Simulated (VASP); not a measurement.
Te2Os

Input file:

```
SYSTEM = Te2Os
  PREC = Accurate
  ENCUT = 520
  EDIFF = 1E-6
  ISMEAR = -1
  SIGMA = 0.08
  LREAL = .False.
  LASPH = .True.
  NELM = 100
  ALGO = Fast
  ISIF = 2
  LWAVE = .False.
  LCHARG = .True.
  GGA = PE
  LELF = .True.
  LVHAR = .True.
  NBANDS = 17
```

Launched as:

```sh
cat potpaw_PBE.64/Os/POTCAR potpaw_PBE.64/Te/POTCAR > POTCAR
mpirun -np 1 vasp_std > vasp.out
```

Below, planes, directions and counts refer to the conventional cell (a = 6.54 Å, b = 6.54 Å, c = 6.54 Å, α = 90.00°, β = 90.00°, γ = 90.00°).

Space group Fm-3m; a generated structure, not necessarily the stable one.

Method: VASP, Kohn-Sham DFT of a periodic cell, PBE, VASP PAW PBE potentials, recommended.

Core electrons are frozen (PAW), and the valence fields are smoothed inside the atomic spheres.

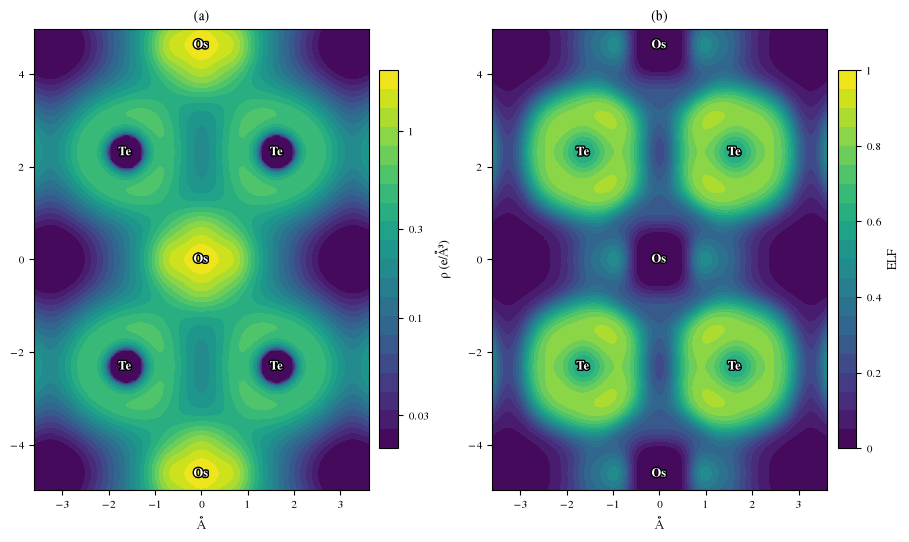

Figure 1. (a) valence electron density; (b) electron localisation function on the (110) plane of the conventional cell.

Q: Read the bonding off the picture.

A: The section cuts through Os and Te sites.
Te–Os (2.83 Å): the density is about 0.39 e/Å³ at the midpoint; the ELF is about 0.55 at the midpoint.
Between the atoms the lowest density in this plane is 0.01 e/Å³.

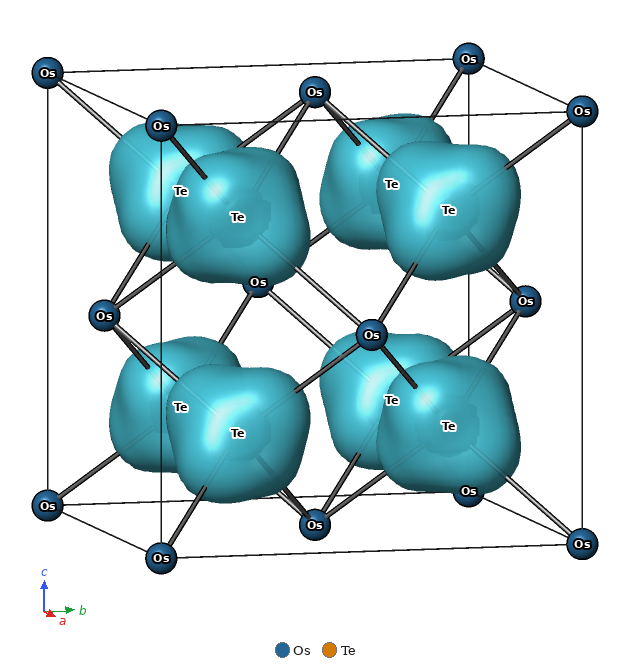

Figure 2. Isosurface of the electron localisation function at 0.75 (cyan), seen slightly off an axis. Only the valence region is drawn (cores and ρ < 0.01 e/Å³ removed). Sticks mark near contacts.

Q: Where are the electrons localised?

A: At this value the surface marks out eight regions wrapped around Te (the valence shell of each), counted in one cell of 12 atoms. Any copies at cell faces, edges or corners count once.

The PBE single point behind this (3 atoms in its input) took 43 s (wall time) on one MPI rank of Intel Xeon Platinum 8375C (Ice Lake). The host was shared with other jobs, which can slow a run.
